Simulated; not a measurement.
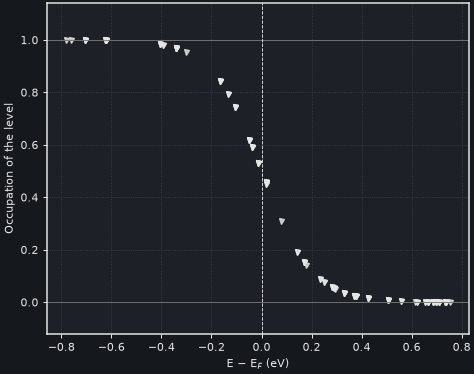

Occupations of the one-electron levels of the k mesh against their energy, from a run on La₂MgPd₂, space group P4/mbm, 10 atoms in the cell, with the program.

**Name the smearing function and its width.**

Fermi-Dirac smearing with a width of 0.1 eV. The occupations stay between 0 and 1 and have long exponential tails; the slope at the Fermi level is 1/(4 × width).

Cost: the run behind this (10 atoms in its input) took 3.4 min (wall time) on one thread (processor not recorded). The program was a development build.
